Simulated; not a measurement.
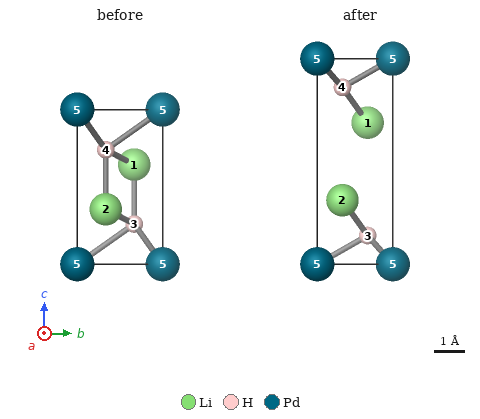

The structure of crystalline Li2H2Pd (built on the YAl2Si2 type) (coarse preliminary run) before (left) and after (right) a relaxation, at one scale.

The picture is a ball-and-stick view of the cell of the calculation, seen along the a axis.

Case: YAl2Si2 type (P-3m1, No. 164).

Method: DFT PBE, scalar-relativistic, plane waves, PAW. (plane-wave cutoff 420 eV; k-point mesh 6 × 6 × 4; occupations gaussian; smearing width 0.1 eV; no spin polarisation; cell and atoms relaxed; force threshold 0.04 eV/Å; at most 70 steps)

Question: What changed between the two?

Answer: Over 14 accepted moves (18 points after the start) the energy falls by 0.594 eV per cell of the calculation. The largest force component goes from 0.62 to 0.007 eV/Å. Pressure: −4.80 GPa at the start and 0.13 GPa at the end. The line search rejected the trial steps at points 9, 12 of the run, counted from 0. At 2 points the geometry stayed and the basis and grid were re-selected for the new cell (energy shift of 66.0 meV per cell of the calculation at most each time). The largest moves relative to the cell, 0.84 Å, are those of H3 and H4. H3 goes along −c. Largest moves by element: H 0.84 Å, Li 0.31 Å. Pd stays in place. The volume changes by +4.0 %, with a = b 3.353 → 2.967 Å (−11.5 %), c 5.260 → 6.991 Å (+32.9 %). Among the contacts that change: Li1–H3 2.023 → 3.839 Å, Li1–Li2 2.461 → 3.145 Å, H3–Pd5 2.370 → 1.971 Å, Li1–H4 2.000 → 2.092 Å. The space group stays P-3m1 (No. 164).

The PBE cell relaxation behind this (5 atoms in its input) took 35 s of wall time on one thread of Arm Neoverse V1, with a peak memory of 0.32 GiB. Launch command: `dft run input.yaml --threads 1 --pin off --max-ram 2560MiB --backend cpu --events-out ev --progress --plain --runs-dir out`. The host was shared, and the program was a development build.
